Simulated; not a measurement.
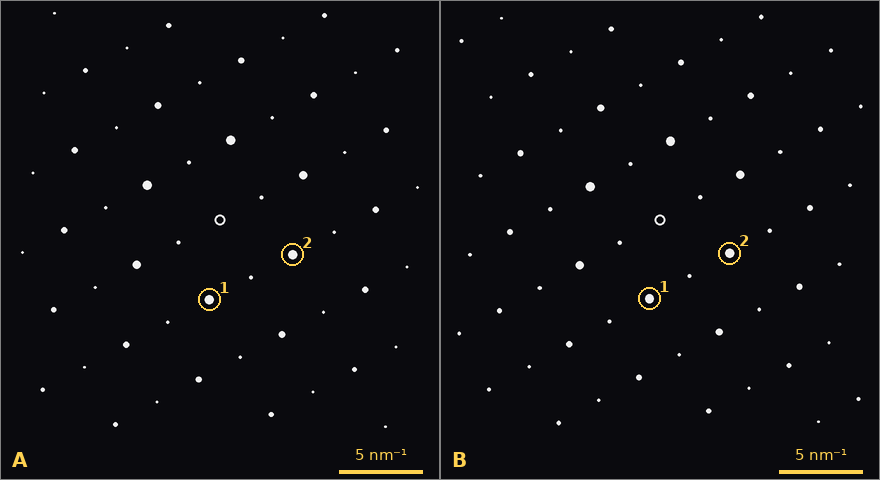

Kinematic electron diffraction patterns (120 kV, B = 0.5 Å², same scale) along [101] of the run's own cell, for the start and the end of one relaxation of AlFe3 with the program, DFT, PAW plane waves, lda. k mesh 5×5×5. The start is a generated model structure, and the relaxation ends in the nearest stationary point of its symmetry, not necessarily the ground state. Spot 1 is -1 1 1 and spot 2 is -1 -1 1 in both.

Start structure:

```
CELL_PARAMETERS angstrom
3.63356 0.10970 -0.05184
0.10970 3.57531 0.03413
-0.05184 0.03413 3.60192
ATOMIC_POSITIONS crystal
Fe 0.98929 0.45902 0.50799
Fe 0.47872 0.00085 0.49051
Fe 0.49898 0.49410 0.99406
Al 0.01083 0.01826 0.99251
```

Which pattern belongs to the start structure, and which to the relaxed one?

Answer. B is the start: its cell gives d(1) = 2.070 Å, d(2) = 2.128 Å and an angle of 72.0°. A is the relaxed structure, with d(1) = 2.044 Å (-1.3 %), d(2) = 2.044 Å (-4.0 %) and 72.0°.

Summarise the relaxation behind the change.

Answer. The volume changed by -5.1 % to 11.09 Å³ an atom; with the mean shift removed, the atoms moved by up to 0.13 Å relative to the cell; the space group went from P1 (No. 1) to P4/mmm (No. 123); the free energy fell by 97 meV an atom. Relaxed cell: a = 3.572 Å, b = 3.479 Å, c = 3.571 Å, α = 90.00°, β = 90.00°, γ = 90.00°.

The run behind this (4 atoms in its input) needed 2.8 min on 2 threads of Arm Neoverse V1, with a peak memory of 0.5 GiB. Command: `dft run input.yaml --threads 2 --pin off --max-ram 4096MiB --backend cpu --events-out ev --progress --plain --runs-dir out`. The host was shared, and the program was a development build.
